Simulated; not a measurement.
Single-point calculation of YbNi$_{2}$P$_{2}$

- system: YbNi$_{2}$P$_{2}$ (I4/mmm, 5 atoms in the cell)
- method: DFT, PBEsol, plane waves, PAW

The structure was built on a prototype by a generator; it need not be a known phase.

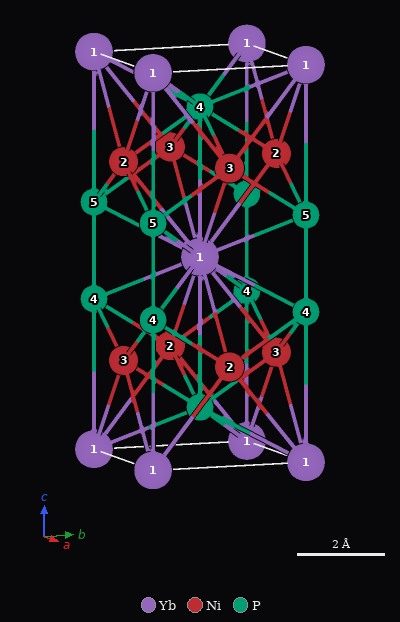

*The input geometry (ball-and-stick view of the cell 2 times as large as that of the calculation, set on its symmetry axes, seen slightly off an axis; atoms are numbered from 1 in the order of the input). An atom can appear more than once, as a periodic image.*

Input file
```yaml
crystal:
  lattice:
    - [-1.8992669934, 1.8992669934, 4.650076001]
    - [1.8992669934, -1.8992669934, 4.650076001]
    - [1.8992669934, 1.8992669934, -4.650076001]
  atoms:
    - { symbol: Yb, position: [0.0, 0.0, 0.0] }
    - { symbol: Ni, position: [0.75, 0.25, 0.5] }
    - { symbol: Ni, position: [0.25, 0.75, 0.5] }
    - { symbol: P, position: [0.3782550661, 0.3782550661, 0.0] }
    - { symbol: P, position: [0.6217449339, 0.6217449339, 0.0] }
basis:
  ecutwfc: 420
kpoints:
  mp_grid: { grid: [12, 12, 12] }
hamiltonian:
  xc: pbesol
scf:
  occupations: { method: fermi_dirac, width: 0.3 }
  n_extra_bands: 0
  max_iter: 75
output:
  forces: true
  eigenvalues: true
  stress: true
```

Run on 8 threads of Arm Neoverse V1, 24 GiB of memory available, shared host.

Run as:
```bash
dft run input.yaml --threads 8 --pin off --max-ram 14336MiB --backend cpu --events-out ev --progress --plain --runs-dir out
```

The program's output
```
Error: inconsistent input (scf.n_extra_bands, scf.occupations.method): n_bands = 35 leaves no empty band above the 35 bands per channel that the deck's 70 electrons occupy, and the occupations search for the Fermi level (a smearing at a finite width, or tetrahedra): a level found among occupied bands alone can fill a metal as an insulator; raise scf.n_extra_bands until at least 36 bands are solved (omitted, it auto-derives to 45) (see scf.n_extra_bands in the input reference)
```

What the run reported

| quantity | value |
| --- | --- |
| outcome | refused by the program |
| space group (tolerance 0.01 Å) | I4/mmm (139) |

What went wrong

A setting was made wrong on purpose: too few bands (`scf.n_extra_bands` and `scf.occupations`). Smearing needs empty bands above the Fermi level. The program refused the input: “inconsistent input (scf.n_extra_bands, scf.occupations.method): n_bands = 35 leaves no empty band above the 35 bands per channel that the deck's 70 electrons occupy, and the occupations search for the Fermi level (a smearing at a finite width, or tetrahedra): a level found among occupied bands alone can fill a metal as an insulator …”

Time and hardware: the run behind this (5 atoms in its input) lasted 0.18 s of wall time on 8 threads of Arm Neoverse V1. The machine was shared, and the program was a development build.
